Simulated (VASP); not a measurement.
# Geometry relaxation of Cl (part 4 of 4)

The same run, continued: Cl (2 atoms in the cell); Kohn-Sham DFT of a periodic cell, PBE, VASP PAW PBE potentials, recommended (VASP 6.6.1); cutoff 600 eV, 11×11×6 k-mesh, fermi-dirac of 0.1 eV. The structure was built on a prototype by a generator; it need not be a known phase. The run did not end well.

Geometry of the input (Å; fractional positions):
```
3.5276  0.0000  0.0000
-1.7638  3.0550  0.0000
0.0000  0.0000  5.5678
Cl 0.3333  0.6667  0.2500
Cl 0.6666  0.3333  0.7500
```

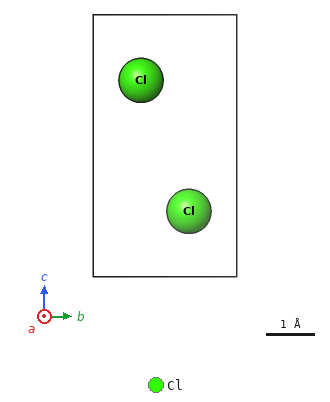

Fig. 1: The input geometry (ball-and-stick view of the cell of the calculation, along the a axis).

Outcome

```csv
quantity,value
outcome,stopped at the time limit
space group (tolerance 0.01 Å),P6₃/mmc (194)
electrons treated,14
free energy,−2.2331 eV
Fermi energy,1.356 eV
gap on the k-point mesh,none (metallic)
pressure,−0.06 GPa
final volume,45.81 Å³
largest force (length of the vector) at the end,0.001 eV/Å
final cell,"a = 3.639 Å, b = 3.639 Å, c = 3.994 Å, α = 90.00°, β = 90.00°, γ = 120.00°"
hardware,"1 thread of Intel Xeon @ 2.90GHz (Ice Lake), 192 GiB of memory available, shared host"
wall time,15 min
peak memory,0.25 GiB
```

Diagnosis

The run was cut off by its time limit, so the output is incomplete.
